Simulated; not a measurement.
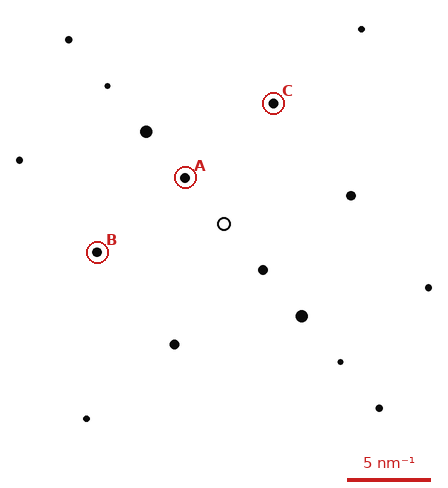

Kinematic zone-axis pattern, calculated for 100 keV electrons with B = 0.3 Å². The zone axis points towards the electron source and the pattern is seen from the source side.

The sample is Re, space group P6/mmm (No. 191), a = 4.396 Å, c = 2.755 Å (hexagonal axes). Structure: the end point of a relaxation with the program, DFT, RPBE, plane waves (420 eV) with PAW, scalar-relativistic; the starting structure was generated, so it need not be a known form of this composition.

| atom | site | symmetry | x | y | z |
| --- | --- | --- | --- | --- | --- |
| Re | 1a | 6/mmm | 0.0000 | 0.0000 | 0.0000 |
| Re | 2d | -6m2 | 0.3333 | 0.6667 | 0.5000 |

Spot A is indexed 0 0 -1 and spot B -1 3 -1.

Question: Give hkl for C.

Answer: C = 2A − B = 1 -3 -1 (d = 1.275 Å).

Question: Find the zone axis.

Answer: The cross product of A and B is parallel to [310]; every spot obeys hu + kv + lw = 0.

Question: What are the spacings of A and B and the angle between them?

Answer: d(A) = 2.755 Å, d(B) = 1.275 Å, and the angle is 62.4°.

The RPBE relaxation behind this (3 atoms in its input) needed 12 s of wall time on 2 threads of Intel Xeon Platinum 8559C (Emerald Rapids). Launch command: `dft run input.yaml --threads 2 --pin off --max-ram 5120MiB --backend cpu --events-out ev --progress --plain --runs-dir out`. The host was shared with other jobs. The program was a development build.
